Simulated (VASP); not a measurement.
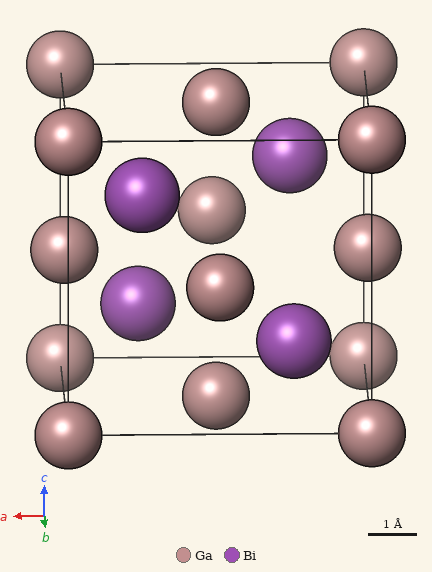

Crystalline GaBi (a generated structure, set up in F-43m), before the relaxation. Style: spheres-only. Shown: the conventional cell (4 times the calculation's cell), from a free direction. Lengths and directions refer to the drawn axes.

The run lets cell and atoms move.

Theory: VASP, Kohn-Sham DFT of a periodic cell, PBEsol, VASP PAW PBE potentials, recommended.

The input:
```
SYSTEM = GaBi
PREC = Accurate
ENCUT = 600
EDIFF = 1E-6
ISMEAR = 0
SIGMA = 0.03
LREAL = .FALSE.
LASPH = .TRUE.
NELM = 80
ALGO = Normal
ISIF = 3
LWAVE = .FALSE.
LCHARG = .FALSE.
GGA = PS
IBRION = 2
NSW = 90
EDIFFG = -0.01
```

Command:
```bash
cat potpaw_PBE.64/Ga_d/POTCAR potpaw_PBE.64/Bi_d/POTCAR > POTCAR
mpirun -np 1 vasp_std > vasp.out
```

The structure:
```
CELL_PARAMETERS angstrom
0.00000 3.18266 3.18266
3.18266 0.00000 3.18266
3.18266 3.18266 0.00000
ATOMIC_POSITIONS crystal
Ga 0.00000 0.00000 0.00000
Bi 0.25000 0.25000 0.25000
```

Where does the relaxation end?

No atom moves by more than 0.005 Å relative to the cell. Cell: a = b = c 6.365 → 6.331 Å (−0.5 %). Volume −1.6 %. Among the contacts that change: Bi–Ga 2.756 → 2.741 Å. The space group stays F-43m (No. 216). Over 1 geometry step the energy falls by 1.0 meV per atom. All forces vanish by symmetry, so only the cell relaxes. Pressure: −0.56 GPa at the start and 0.04 GPa at the end.

Run time: the PBEsol cell relaxation behind this (2 atoms in its input) took 1.7 min on one MPI rank of Intel Xeon Platinum 8259CL (Skylake/Cascade Lake). The host was shared, so the time is rough.
